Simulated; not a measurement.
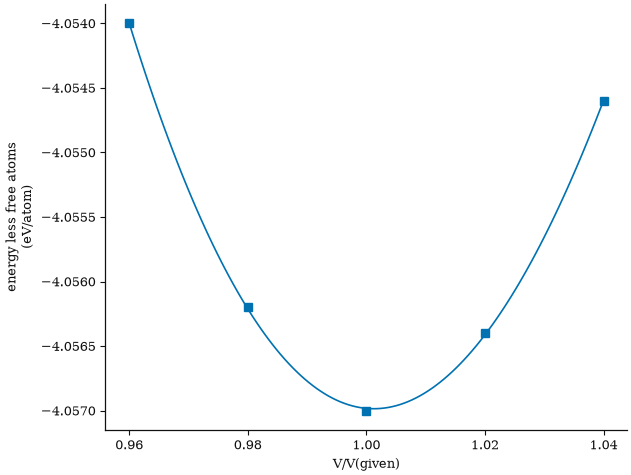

The picture above shows the energy less free atoms against V/V(given) for KF, space group F-43m (No. 216) (cell built by us, not taken from a database).

Starting cell:
```
CELL_PARAMETERS angstrom
0.00000 2.97480 2.97480
2.97480 0.00000 2.97480
2.97480 2.97480 0.00000
ATOMIC_POSITIONS crystal
K 0.00000 0.00000 0.00000
F 0.25000 0.25000 0.25000
```

Calculation: periodic Kohn-Sham DFT of a crystal at fixed atoms, scaled to the stated factor times the given cell; pressure positive in compression, energy less spherical unpolarised free atoms. Level: PBE.

method all-electron LAPW; relativity scalar; k mesh 11×11×11; occupations Fermi–Dirac; smearing width 0.05 eV; basis error target 0.25 (meV/atom); nucleus Gaussian.

V(given) is 26.33 Å³/atom.

From this curve and the settings, what does the calculation give for the pressure at the same points?

The pressure falls from 0.932 GPa at V/V(given) 0.96 to −0.714 GPa at 1.04, and changes sign near 1.00.

```tsv
V/V(given)	pressure (GPa)
0.96	0.932
0.98	0.448
1.00	0.017
1.02	-0.370
1.04	-0.714
```

Run times: 5 timed runs behind this (inputs of 2 atoms) needed 15 to 19 s of wall time each (median 16 s), on one thread (processor not recorded). The program was a development build.
